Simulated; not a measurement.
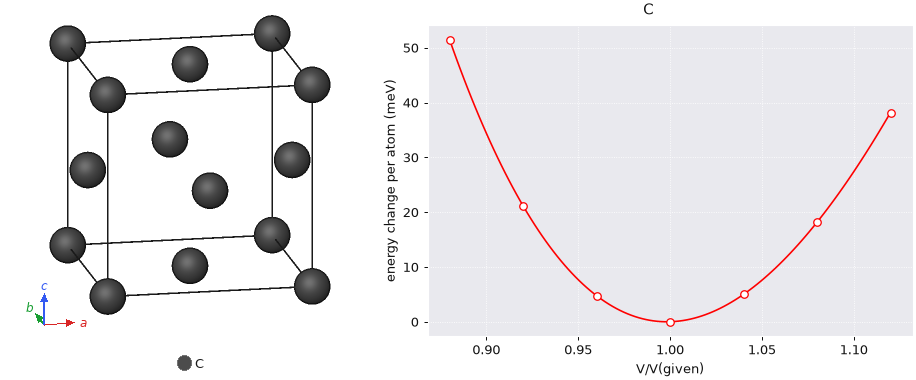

The picture above shows the energy change per atom against V/V(given) for C, space group Fm-3m (No. 225). The conventional cell is drawn beside the plot.

Starting cell:
```
C
1.0
     0.00000    1.60199    1.60199
     1.60199    0.00000    1.60199
     1.60199    1.60199    0.00000
C
1
Direct
  0.00000 0.00000 0.00000
```

Method: plane-wave DFT, scalar-relativistic PAW made under PBE with cores redone for the functional, no dispersion; the given relaxed cell is scaled uniformly, energy at zero smearing counts from the unscaled cell, pressure at the given Fermi-Dirac smearing is positive in compression. Level: BLYP, no spin polarisation.

- wave cutoff: 420 eV
- smearing width: 0.1 eV
- k mesh: 19×19×19

V(given) is 8.22 Å³/atom.

This calculation gives: equilibrium volume 8.21 Å³/atom and bulk modulus 119 GPa.

Now the level changes from BLYP to RPBE, each curve being scaled from that level's own relaxed cell. Predict the effect.

The equilibrium volume falls from 8.21 to 7.46 Å³/atom (−9.1 %) and the bulk modulus rises from 119 to 144 GPa (+21 %).

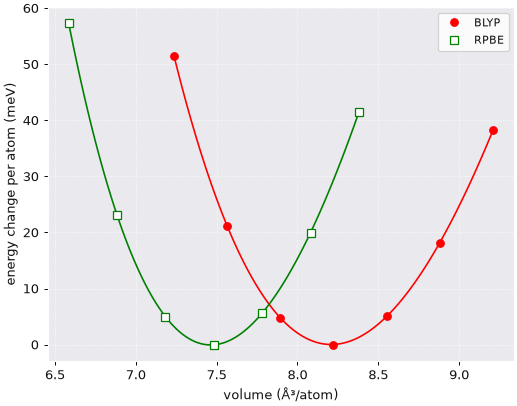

The two results together.

V0 and the bulk modulus come from third-order Birch–Murnaghan fits.

Wall times: BLYP equation of state (7 runs), 0.54 to 0.74 s each; RPBE equation of state (7 runs), 0.42 to 0.89 s each. They ran on 2 threads of Arm Neoverse V2. Each time covers all that its run computed. The hosts were shared, so the times are rough. The program was a development build.
